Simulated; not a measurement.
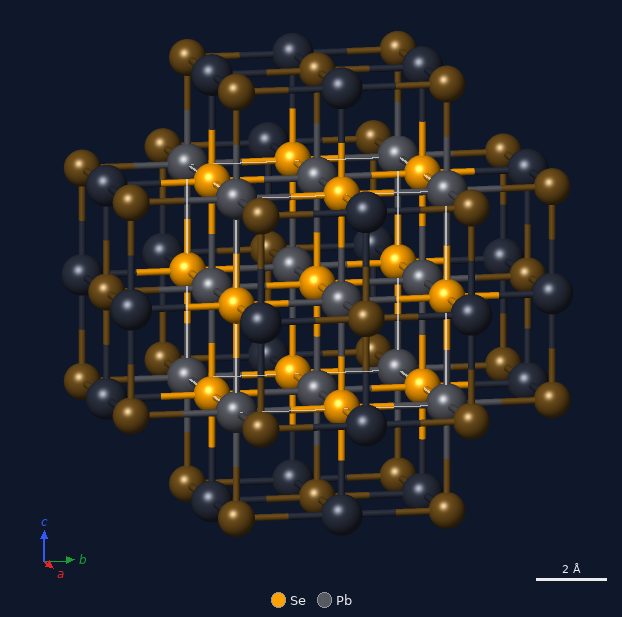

We look at a ball-and-stick model of the crystal slightly off an axis. The frame is the drawn cell (a repeat of the simulation cell); atoms at its boundary are shown with their periodic copies. The first bonded neighbours in the surrounding cells are also shown, in fainter colours.

PbSe, a = 6.218 Å, b = 6.218 Å, c = 6.218 Å, α = 90.00°, β = 90.00°, γ = 90.00°. Strictly the space group is I4mm (No. 107, within 0.01 Å). It is a distorted form of a face-centred cubic structure, space group Fm-3m (No. 225) within 0.25 Å: rock salt (NaCl type). It derives from a structure type filled with these elements by a generator (whether the compound takes this form wasn't checked). Earlier steps of the study may have refined or changed the cell and positions. It went into a calculation with the program.

This one geometry was computed with an electronic-structure code (DFT, plane waves, PAW) at three levels of theory: r2SCAN, LDA and PBE.

Q: Which level gives the highest pressure at this volume, and what does that say about its equilibrium volume?

A: Highest: PBE (0.0 GPa), which points to the largest equilibrium volume. Lowest, with the smallest volume: LDA (-4.2 GPa). Levels within 0.5 GPa of each other can't be told apart.

Q: How does the band gap change with the level of theory?

A: LDA: a gap of 0.32 eV, direct; PBE: a gap of 0.43 eV, direct; r2SCAN: a gap of 0.73 eV, direct.

Q: Collect the results in a table.

A:
| level | cutoff (eV) | k-mesh of the run's cell | gap (eV) | pressure (GPa) |
| --- | --- | --- | --- | --- |
| r2SCAN | 500 | 12×12×12 | 0.73 | -1.0 |
| LDA | 420 | 12×12×12 | 0.32 | -4.2 |
| PBE | 420 | 12×12×12 | 0.43 | 0.0 |

Gaps are taken on the k-mesh, the band path or extra points of each run.

Wall times with 2 atoms in the input: PBE single point, 81 s; LDA single point, 84 s; r2SCAN single point, 3.1 min. They ran on one thread of Arm Neoverse V1. Launch command: `dft run input.yaml --threads 1 --pin off --max-ram 2560MiB --backend cpu --events-out ev --progress --plain --runs-dir out`. The times give a sense of scale, and aren't a controlled comparison. The hosts were shared, and the program was a development build.
